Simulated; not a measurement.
GaSb

Input

```
crystal:
  lattice:
    - [0.0645878467, 3.1304666459, 3.1304666459]
    - [3.1304666459, 0.0645878467, 3.1304666459]
    - [3.1304666459, 3.1304666459, 0.0645878467]
  atoms:
    - { symbol: Ga, position: [0.0011752358, 0.0011752358, 0.0011752358] }
    - { symbol: Sb, position: [0.2488247642, 0.2488247642, 0.2488247642] }
kpoints:
  mp_grid: { grid: [8, 8, 8] }
  band_path:
    path:
      - [0.0, 0.0, 0.0]
      - [-0.5, -0.5, 0.0]
      - [-0.375, -0.375, 0.25]
      - [-0.375, 0.0, 0.375]
      - [0.0, 0.0, 0.5]
      - [-0.5, -0.25, 0.25]
    npoints: 1
hamiltonian:
  xc: pbe
scf:
  occupations: { method: fermi_dirac, width: 0.02 }
  n_extra_bands: 4
output:
  forces: true
  stress: true
  eigenvalues: true
  write_density: true
  write_potential: true
  elf: true
  volumetric_format: npy
```

Command:

```sh
dft run input.yaml --threads 4 --pin off --max-ram 3686MiB --backend cpu --events-out ev --progress --plain --runs-dir out
```

Below, planes, directions and counts refer to the conventional cell (a = 4.34 Å, b = 4.34 Å, c = 10.96 Å, α = 90.00°, β = 90.00°, γ = 120.00°).

Space group R3m; started from the zincblende prototype, which need not be the ambient phase; changed on purpose from its base cell (shear 111 strain +3.2%).

These are results of DFT, PBE, plane waves, PAW, not measurements.

**What can the converged valence pseudo-density and electron localisation function tell about the bonding?**

Ga–Sb (2.67 Å): the density is about 0.41 e/Å³ at the midpoint; the ELF peaks at about 0.70 between the atoms.

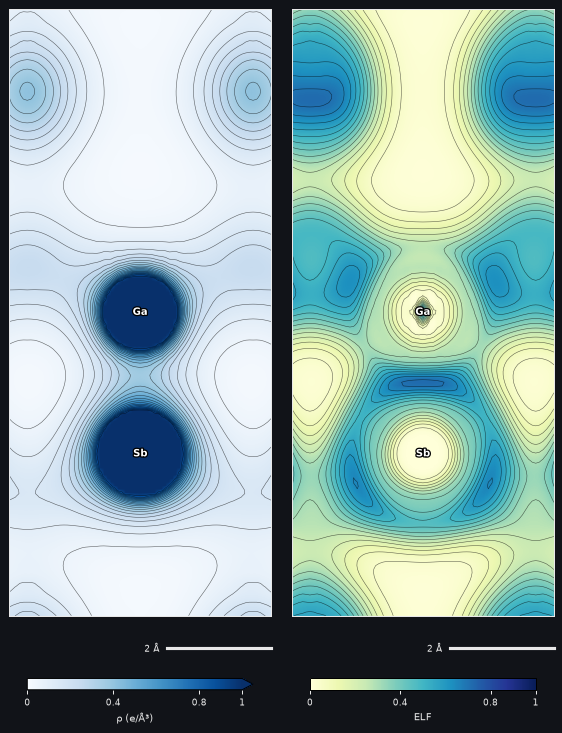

Computed valence pseudo-density and electron localisation function on the (100) plane of the conventional cell, in this order. 

Core electrons are frozen (PAW), and the valence fields are smoothed inside the atomic spheres.

Cost: the PBE single point behind this (2 atoms in its input) needed 2.1 s of wall time on 4 threads (processor not recorded). The program was a development build.
